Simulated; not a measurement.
# Run report: GeSi62 (charge −2), nudged elastic band (part 2 of 2)

The same run, continued: GeSi62 (defect cell, 63 atoms in the cell, total charge −2); DFT PBEsol, scalar-relativistic, plane waves, PAW, PAW set soft_1, no spin polarisation; cutoff 420 eV, 1×1×1 k-mesh, Fermi–Dirac smearing of 0.05 eV. One setting was made poor on purpose. It belongs to a series of runs on one base structure; here: band between the two ends.

The program's output, continued
```
NEB iter   1: max|band force component| = 2.878e-1 eV/Å  barrier→ = 0.2749 eV  barrier← = 0.2735 eV  CI = image 2  Δτ_max = 0.0652 Å  (53 SCF iters)
NEB image 1
Initial density: handed on by an earlier stage of this run
Initial wavefunctions: those handed on with the density
preconditioner: auto → Kerker (q_TF=auto, 2.097 Å⁻¹)  [metal: Δε(μ)=0.111 eV  Ē_g=7.737 eV  σ=0.050 eV  W_gap=0.47  n_scr=202 (ndim 8)  ℏωp=16.5 eV  f_vac=0.000  D(μ)=38.06/eV (n_scr^D=256)]
NEB image 2
preconditioner: auto → Resta (q_TF=auto, 2.097 Å⁻¹)  ε∞=5.6  [insulator: Δε(μ)=0.139 eV  Ē_g=7.730 eV  σ=0.050 eV  W_gap=0.58  n_scr=202 (ndim 8)  ℏωp=16.5 eV  f_vac=0.000  D(μ)=38.29/eV (n_scr^D=256)  ε∞_Penn≈5.6]
NEB image 3
preconditioner: auto → Kerker (q_TF=auto, 2.097 Å⁻¹)  [metal: Δε(μ)=0.113 eV  Ē_g=7.737 eV  σ=0.050 eV  W_gap=0.48  n_scr=202 (ndim 8)  ℏωp=16.5 eV  f_vac=0.000  D(μ)=38.34/eV (n_scr^D=256)]
NEB iter   2: max|band force component| = 1.047e-1 eV/Å  barrier→ = 0.1812 eV  barrier← = 0.1798 eV  CI = image 2  Δτ_max = 0.0427 Å  (24 SCF iters)
NEB image 1
preconditioner: auto → Kerker (q_TF=auto, 2.097 Å⁻¹)  [metal: Δε(μ)=0.083 eV  Ē_g=7.739 eV  σ=0.050 eV  W_gap=0.38  n_scr=202 (ndim 8)  ℏωp=16.5 eV  f_vac=0.000  D(μ)=39.99/eV (n_scr^D=256)]
NEB image 2
preconditioner: auto → Kerker (q_TF=auto, 2.097 Å⁻¹)  [metal: Δε(μ)=0.085 eV  Ē_g=7.728 eV  σ=0.050 eV  W_gap=0.40  n_scr=202 (ndim 8)  ℏωp=16.5 eV  f_vac=0.000  D(μ)=42.38/eV (n_scr^D=304)]
NEB image 3
preconditioner: auto → Kerker (q_TF=auto, 2.097 Å⁻¹)  [metal: Δε(μ)=0.082 eV  Ē_g=7.739 eV  σ=0.050 eV  W_gap=0.37  n_scr=202 (ndim 8)  ℏωp=16.5 eV  f_vac=0.000  D(μ)=40.61/eV (n_scr^D=304)]
NEB iter   3: max|band force component| = 3.283e-2 eV/Å  barrier→ = 0.1606 eV  barrier← = 0.1592 eV  CI = image 2  Δτ_max = 0.0081 Å  (23 SCF iters)
NEB image 2
preconditioner: auto → Kerker (q_TF=auto, 2.097 Å⁻¹)  [metal: Δε(μ)=0.075 eV  Ē_g=7.727 eV  σ=0.050 eV  W_gap=0.35  n_scr=202 (ndim 8)  ℏωp=16.5 eV  f_vac=0.000  D(μ)=43.13/eV (n_scr^D=340)]
NEB image 1
NSCF: frozen V_eff on 1 k-points
NEB image 3
NSCF: frozen V_eff on 1 k-points
NEB image 2
NSCF: frozen V_eff on 1 k-points
the search or the solves at the SCF's close seem to have found levels that the self-consistency loop had missed (the run counts 1). By its estimate they hold under 1e-12 electrons; where the run keeps them, the occupations were computed again with them
NEB iter   4: max|band force component| = 3.454e-2 eV/Å  barrier→ = 0.1582 eV  barrier← = 0.1568 eV  CI = image 2  Δτ_max = 0.0000 Å  (6 SCF iters)
```

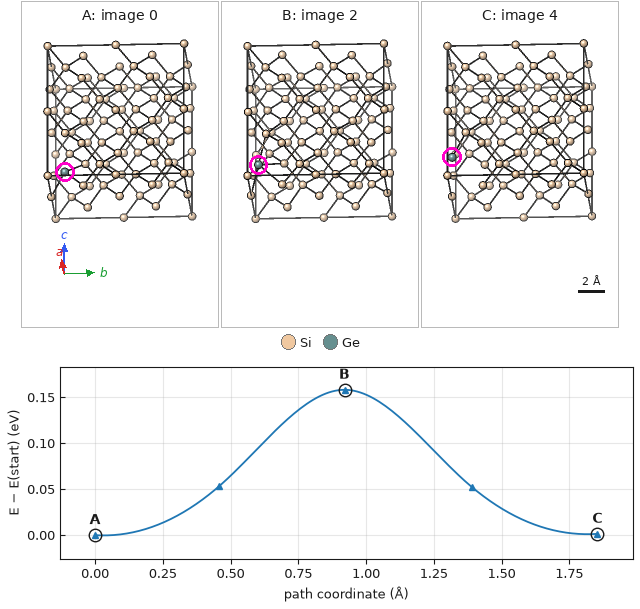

*Images of the last band (counted from 0; ball-and-stick, simulation cell, seen at an oblique angle), with the moving atom and its periodic copies ringed, above the energy along the path; the line is a cubic interpolation that uses the forces.*

The highest image is number 2, 0.158 eV above the start and 0.157 eV above the end (the climbing image); the end lies 0.001 eV above the start. The path is 1.85 Å long, and Ge2 moves most (1.62 Å). The band converged in 4 iterations.

```
Free energy (F): -42763.160054 eV
Harris-Foulkes:  -42763.160054 eV  (|F-HF|=3.14e-8)
Internal energy: -42762.832889 eV  (E = F + TS)
E sigma→0 (E₀):  -42762.996471 eV
Entropy (-TS):   -0.327165 eV (-5.193 meV/atom)
Fermi energy:    6.577173 eV
--- Per-component energies (eV) ---
  E_band       = 101.050831
  E_kinetic    = 2626.532066
  E_local      = -4518.609589  (includes V_loc(G=0)·N_el)
  E_nonlocal   = 1637.209730
  E_hartree    = 1890.739584
  E_xc         = -3546.225412
  E_vxc        = -3040.018399  (∫ρ·V_xc dr)
  E_paw        = -32831.211596  (= ΣΔE_a)
  E_vpaw       = -385.543376  (= ΣTr[D̂ρ^β])
  E_aug_tail   = 0.002307  (compensation charges beyond the density's cutoff)
  E_ewald      = -8024.144679
  E_core_change = 2.874701  (= ΣΔE_core)
  E_smearing   = -0.327165  (= −TS)
  E_closure    = 0.000000  (closes the sum)
  E_deformation_potential = -24.834596  (in the stress; not in F)
  Σ components = -42763.160054   (vs F -42763.160054, Δ=0.00e0)
--- Forces (eV/Å), atoms counted from 1 ---
  atom   1  Si     0.00765188     0.00134110     0.00806214
  atom   2  Ge    -0.00084981    -0.00034738    -0.00101292
  atom   3  Si    -0.00188883    -0.00664543     0.00694431
  atom   4  Si    -0.00011066     0.00961847    -0.00126718
  atom   5  Si    -0.00666164    -0.00458666    -0.00681570
  atom   6  Si     0.00924879    -0.00166431    -0.00035016
  atom   7  Si    -0.00431764     0.00161211    -0.00219618
  atom   8  Si     0.00427782    -0.00587743     0.00599828
  atom   9  Si    -0.01131797     0.01116170    -0.00850124
  atom  10  Si     0.00609360    -0.00454586     0.00651008
  atom  11  Si    -0.00186246     0.00414519    -0.00237289
  atom  12  Si     0.00157287    -0.00905869    -0.00073796
  atom  13  Si    -0.00974188     0.00978532     0.00229141
  atom  14  Si     0.00403339    -0.00211540     0.00149795
  atom  15  Si    -0.00874066     0.00032337     0.00031918
  atom  16  Si     0.00442021    -0.00433605    -0.00367064
  atom  17  Si    -0.00042712     0.00900448     0.00026037
  atom  18  Si     0.00195449    -0.00417277     0.00165835
  atom  19  Si    -0.00603676     0.00330181    -0.00615055
  atom  20  Si    -0.00016345    -0.00157975     0.00949482
  atom  21  Si    -0.00180325     0.00174950    -0.00448323
  atom  22  Si     0.00141578     0.00043447     0.00909428
  atom  23  Si    -0.00493384     0.00160961    -0.00443196
  atom  24  Si     0.00206466    -0.00225157     0.00405866
  atom  25  Si     0.00096073     0.00069648    -0.00922028
  atom  26  Si     0.00044731    -0.00539273     0.00493800
  atom  27  Si    -0.00565554     0.00571225    -0.00980129
  atom  28  Si     0.00495251    -0.00014491     0.00419701
  atom  29  Si    -0.00970662    -0.00004040    -0.00121076
  atom  30  Si     0.00888406     0.00115036     0.00086357
  atom  31  Si    -0.00394092     0.00119476    -0.00447225
  atom  32  Si     0.00491365    -0.00500729     0.00895915
  atom  33  Si    -0.00072149     0.00365057    -0.00407634
  atom  34  Si    -0.00118159    -0.00899037     0.00081244
  atom  35  Si     0.00408687     0.00800444    -0.00768007
  atom  36  Si     0.01178020    -0.01034250     0.01224012
  atom  37  Si    -0.00530840     0.00965462    -0.00570183
  atom  38  Si     0.00568889    -0.00455683     0.00055764
  atom  39  Si    -0.00278979     0.00264964    -0.00065467
  atom  40  Si     0.00476024    -0.00586932     0.00088720
  atom  41  Si    -0.00970573     0.00545519    -0.00567864
  atom  42  Si     0.01049062    -0.01159994     0.01165702
  atom  43  Si    -0.00681238     0.00670765    -0.00362592
  atom  44  Si     0.00532552    -0.00911796     0.00502933
  atom  45  Si    -0.01037607     0.00920816    -0.01037262
  atom  46  Si     0.00549923    -0.00567382     0.00411515
  atom  47  Si    -0.00896329     0.01088348    -0.01081839
  atom  48  Si     0.00917951    -0.00527549     0.00497623
  atom  49  Si    -0.00377192     0.00305214    -0.00071687
  atom  50  Si     0.01087820    -0.01094800     0.01108798
  atom  51  Si    -0.00341097     0.00639790    -0.00632058
  atom  52  Si     0.00224098    -0.00189046     0.00252318
  atom  53  Si    -0.00122744     0.00134794    -0.00139786
  atom  54  Si     0.00156761    -0.00220847     0.00221288
  atom  55  Si    -0.00165878     0.00467176    -0.00414506
  atom  56  Si    -0.00010376    -0.00383333     0.00485406
  atom  57  Si    -0.00021829     0.00218380    -0.00230681
  atom  58  Si     0.00060432    -0.00073838     0.00079264
  atom  59  Si    -0.00176144     0.00004998    -0.00209725
  atom  60  Si     0.00347119     0.00045545     0.00449717
  atom  61  Si    -0.00066393    -0.00067410    -0.00933148
  atom  62  Si     0.00160366    -0.00160814     0.00113637
  atom  63  Si    -0.00323595     0.00388003    -0.00091128
  max |Σ_I F_I| component: 3.89e-6 eV/Å
--- Band table (eV) ---
  k-point 0: bands = ["-17.9319", "-17.9279", "-17.9279", "-17.8936", "-17.8936", "-5.8536", "-4.7968", "-4.7967", "-4.7946", "-4.7945", "-4.7272", "-4.6933", "-3.8575", "-3.8575", "-3.8517", "-3.8443", "-3.8443", "-3.8405", "-3.8028", "-3.8028", "-3.7741", "-3.7740", "-3.7238", "-3.7217", "-3.4969", "-3.4969", "-3.2801", "-3.1214", "-1.7558", "-1.7314", "-1.7297", "-1.7296", "-1.7120", "-1.7120", "-1.6016", "-1.5733", "-1.5733", "-1.5345", "-1.5335", "-1.5335",
      "-1.4547", "-1.4546", "-1.4416", "-1.4416", "-1.3631", "-1.0855", "-0.9221", "-0.8759", "-0.8759", "-0.5065", "0.5917", "0.5917", "0.5930", "0.6089", "0.6089", "0.6188", "0.6503", "0.6950", "0.6950", "0.7276", "0.7276", "1.6246", "2.1493", "2.1493", "2.1552", "2.1552", "2.1767", "2.1781", "2.2056", "2.2106", "2.2106", "2.2134", "2.2134", "2.2295", "2.2757", "2.2904", "2.2975", "2.2975", "2.3096", "2.3155",
      "2.3155", "2.3999", "2.3999", "2.4813", "2.4813", "2.5613", "2.5993", "2.5993", "2.6702", "2.7635", "2.7635", "3.2264", "3.2963", "3.2963", "3.3895", "3.3895", "3.4543", "3.6005", "4.1611", "4.1888", "4.1888", "4.2101", "4.2110", "4.2110", "4.2719", "4.3013", "4.3014", "4.3276", "4.3641", "4.3642", "4.7440", "4.7632", "4.7632", "4.7818", "4.7825", "4.7849", "4.7850", "4.8157", "4.8230", "4.8231",
      "4.8595", "4.8595", "4.9062", "4.9559", "4.9560", "5.2853", "5.2854", "5.6411", "5.6411", "5.8023", "6.5251", "6.6032", "6.6032", "6.6397", "6.6399", "6.7218", "6.8257", "6.8257", "6.8483", "7.1191", "7.1191", "7.1766", "7.1904", "7.1905", "7.3472", "7.5586", "7.5586", "7.6110", "7.8256", "8.3958", "8.3958", "8.4324", "8.4324", "8.4462", "8.4930", "8.5015", "8.5015", "8.5058", "8.5522", "8.5523",
      "8.5701", "8.6478", "8.6478", "8.7464", "9.1397", "9.1397", "9.1559", "9.1827", "9.1827", "9.3355", "9.3376", "9.3377", "9.3625", "9.3629", "9.4358", "9.4359", "9.4592", "9.4594", "9.5820", "10.2204", "10.2273", "10.2700", "10.2701", "10.3211", "10.3212", "10.3455", "10.3456", "10.3684", "10.3822", "10.4537", "10.4537", "10.7771", "10.7772", "10.7970", "10.8426"]
this run last wrote the band of iteration 4 to [file]; this run last wrote the band within `neb.f_tol` of iteration 3 to [file]
--- NEB band (5 images, 4 band iterations, 106 SCF iterations) ---
  forward barrier  = 0.158226 eV
  backward barrier = 0.156821 eV
  lagrangian_above_aufbau_ev (what the smearing adds, to first order; not taken off the barriers): saddle image -0.233005 eV, end points -0.214213 and -0.215326 eV
  climbing image's point = of an order that was not read
  energies are F+E_penalty+E_count in eV, relative to image 0
  image     s (Å)  Δ vs image 0  max|band force component| (eV/Å)
  *   2    0.9204      0.158226                          1.223e-2
  climbing-image geometry (image 2):
  cell:  # Å, volume = 1280.8241 Å³
    - [10.86, 0.0, 0.0]
    - [0.0, 10.86, 0.0]
    - [0.0, 0.0, 10.86]
  atoms:
    - { symbol: Si, position: [0.5103400611131823, -0.0026602994406047173, 0.010002806854490679] }
    - { symbol: Ge, position: [0.6877567565792568, 0.06239929272965844, 0.1872490881568377] }
    - { symbol: Si, position: [0.7528397279544135, 0.240005288404846, 0.009897244539705084] }
    - { symbol: Si, position: [0.8752591852802155, 0.3751966797250199, 0.12489071430964795] }
[...]
    - { symbol: Si, position: [0.8651847102832159, 0.12833212315979414, 0.36487802620025744] }
    - { symbol: Si, position: [1.2549237136207805e-5, 0.0006408317781194929, -0.0006666955535176602] }
    - { symbol: Si, position: [0.12530136813091852, 0.12508744082644335, 0.12483533805883783] }
    - { symbol: Si, position: [0.2530049101106028, 0.24861510955546476, 0.0013012947348461314] }
    - { symbol: Si, position: [0.38130757328761683, 0.3689290495821656, 0.12818208323346156] }
    - { symbol: Si, position: [0.5016300576178518, 0.49723255097732666, 0.0013101976282229903] }
    - { symbol: Si, position: [0.625146657635532, 0.6249352687377133, 0.12484259388773232] }
    - { symbol: Si, position: [0.7495783773586101, 0.7502283612014815, -0.0006807120846005193] }
    - { symbol: Si, position: [0.8648855939233088, 0.8853424035179563, 0.12145191282643304] }
    - { symbol: Si, position: [0.24976222872248088, 0.0002739013700944411, 0.24964783104515698] }
    - { symbol: Si, position: [0.3750639285160023, 0.12500957011261232, 0.37497268911850606] }
    - { symbol: Si, position: [0.5100269024628092, 0.24018788074764502, 0.2524494884561779] }
    - { symbol: Si, position: [0.6252127744318595, 0.37516323465473206, 0.3749424673380327] }
    - { symbol: Si, position: [0.7499625917786261, 0.5004735122406286, 0.24965038077114582] }
    - { symbol: Si, position: [0.8734218373734287, 0.6284456781688369, 0.3731113424160077] }
    - { symbol: Si, position: [0.4996811215932232, 0.0006397913658600335, 0.49967077319417513] }
    - { symbol: Si, position: [0.6251310204736378, 0.12509639774368062, 0.6250011341372943] }
    - { symbol: Si, position: [0.7495822125034513, 0.2505528425631178, 0.4996601019760872] }
    - { symbol: Si, position: [0.8757211524646636, 0.37603526466345444, 0.6249247664327104] }
    - { symbol: Si, position: [0.7499468897346812, 0.00028055272699179055, 0.7494545452213415] }
    - { symbol: Si, position: [0.8753039837962855, 0.12499638932571414, 0.874743709856199] }
    - { symbol: Si, position: [0.0008579454233090385, 0.500701121799292, -0.0009922874445840184] }
    - { symbol: Si, position: [0.12401713313894112, 0.6262289071635068, 0.12576613120266816] }
    - { symbol: Si, position: [0.24949849424430612, 0.7494135937696442, -0.001026249113719328] }
    - { symbol: Si, position: [0.3750262357717255, 0.8749590714759771, 0.12489337283256481] }
    - { symbol: Si, position: [-5.090639274024103e-5, 0.2505776933686227, 0.24926283740605865] }
    - { symbol: Si, position: [0.12526013483592816, 0.3759625937852758, 0.3754740629562082] }
    - { symbol: Si, position: [0.25101792186867244, 0.4992309314563248, 0.24896707895707682] }
    - { symbol: Si, position: [0.37429366941409264, 0.6249410264986895, 0.37552452863201113] }
    - { symbol: Si, position: [0.49962473619070696, 0.7502642660904382, 0.24926076618853868] }
    - { symbol: Si, position: [0.6218486473276394, 0.8851465769243209, 0.36475391608053387] }
    - { symbol: Si, position: [-0.006248862255937887, 0.003919949015233401, 0.4934306606773274] }
    - { symbol: Si, position: [0.12417883957985695, 0.12423725732000487, 0.6239095943723657] }
    - { symbol: Si, position: [0.24952379134344513, 0.2509364420851433, 0.5004999843633413] }
    - { symbol: Si, position: [0.37607527501858046, 0.3741567817000978, 0.6271200318454483] }
    - { symbol: Si, position: [0.4993400666822622, 0.5006880163391405, 0.5005273368910397] }
    - { symbol: Si, position: [0.6260246359298682, 0.6261284174560335, 0.62384408561282] }
    - { symbol: Si, position: [0.7463005423114104, 0.7565906854260009, 0.4933334385527166] }
    - { symbol: Si, position: [0.8733897270990122, 0.8768449685938311, 0.6214793010456764] }
    - { symbol: Si, position: [0.2511825483066342, 0.0010363149167471673, 0.7509045023548052] }
    - { symbol: Si, position: [0.38157943093048435, 0.12171034448913022, 0.8812725029856783] }
    - { symbol: Si, position: [0.5015844622876485, 0.2486422906346487, 0.7526980756772723] }
    - { symbol: Si, position: [0.6285091608103144, 0.3687523815833118, 0.8811674506287575] }
    - { symbol: Si, position: [0.7492259336397378, 0.49913130346552426, 0.7508443875072698] }
    - { symbol: Si, position: [0.8758412172686231, 0.6249203971121148, 0.8739841549247518] }
    - { symbol: Si, position: [-0.006533475834634911, 0.7567594451164901, 0.2459693374474798] }
    - { symbol: Si, position: [0.12178879487294733, 0.8768137850591146, 0.37309163043453075] }
    - { symbol: Si, position: [-0.0010644638205948077, 0.5028809677338275, 0.49860814468450065] }
    - { symbol: Si, position: [0.12516483404149392, 0.6250769489224042, 0.6248782451118015] }
    - { symbol: Si, position: [0.24735017737431622, 0.7513117911291955, 0.49859744547436324] }
    - { symbol: Si, position: [0.3741985420447301, 0.8745057584833028, 0.6249372588859078] }
    - { symbol: Si, position: [0.0007402317360491553, 0.2510073052879706, 0.7491744947829693] }
    - { symbol: Si, position: [0.12743884111326215, 0.3741168470643191, 0.8757764161783068] }
    - { symbol: Si, position: [0.24995955236341516, 0.5002836330637369, 0.7496660336837072] }
    - { symbol: Si, position: [0.3761132881149455, 0.6227922261318443, 0.8758021142050749] }
    - { symbol: Si, position: [0.49921195728261125, 0.7494711026313637, 0.7491623100187436] }
    - { symbol: Si, position: [0.625222967670283, 0.874915185359852, 0.8747167273684319] }
    - { symbol: Si, position: [-0.0011163023584013767, 0.7513374071496204, 0.7470411580467806] }
    - { symbol: Si, position: [0.12529602226204967, 0.8744254829591545, 0.8739395357855891] }
```

Key numbers

- outcome: converged
- highest image above the start: 0.158 eV
- highest image above the end: 0.157 eV
- electrons treated: 264
- hardware: 4 threads of Arm Neoverse V2, 24 GiB of memory available, shared host
- wall time: 90 s (CPU time 4.8 min)
- peak memory: 2.8 GiB

Remarks

The program warns: the PAW datasets were made with another functional. A deliberately poor setting: gamma only. The cell is charged and computed with a neutralising background, so its energy and pressure depend on the cell and aren't those of a real crystal. The k-point mesh may be coarse for a cell of this size, so the results may not be converged. Whether the highest image is a saddle point, and of what order, was not checked.
